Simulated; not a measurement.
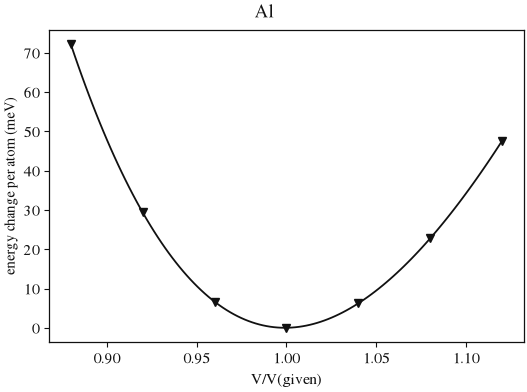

The figure shows the energy change per atom against V/V(given) for Al, space group P6_3/mmc (No. 194).

Starting cell:
```
Al
1.0
     2.83598    0.00000    0.00000
    -1.41799    2.45603    0.00000
     0.00000    0.00000    4.57335
Al
2
Direct
  0.33333 0.66667 0.25000
  0.66667 0.33333 0.75000
```

Computed with an electronic-structure code: plane-wave DFT, scalar-relativistic PAW made under PBE with cores redone for the functional, no dispersion; the given relaxed cell is scaled uniformly, energy at zero smearing counts from the unscaled cell, pressure at the given Fermi-Dirac smearing is positive in compression. Level: LDA, no spin polarisation.

- wave cutoff: 420 eV
- smearing width: 0.1 eV
- k mesh: 14×14×8

V(given) is 15.93 Å³/atom.

From this curve and the settings, what does the calculation give for the pressure at the same points?

The pressure falls from 13.73 GPa at V/V(given) 0.88 to −7.03 GPa at 1.12, and changes sign near 1.00.

```json
{"V/V(given)": "0.88", "pressure (GPa)": "13.73"}
{"V/V(given)": "0.92", "pressure (GPa)": "8.12"}
{"V/V(given)": "0.96", "pressure (GPa)": "3.62"}
{"V/V(given)": "1.00", "pressure (GPa)": "0.01"}
{"V/V(given)": "1.04", "pressure (GPa)": "-2.88"}
{"V/V(given)": "1.08", "pressure (GPa)": "-5.19"}
{"V/V(given)": "1.12", "pressure (GPa)": "-7.03"}
```

Run times: 7 timed runs behind this (inputs of 2 atoms) took 0.62 to 0.94 s of wall time each (median 0.71 s), on 2 threads of Arm Neoverse V2. The hosts were shared with other jobs. The program was a development build.
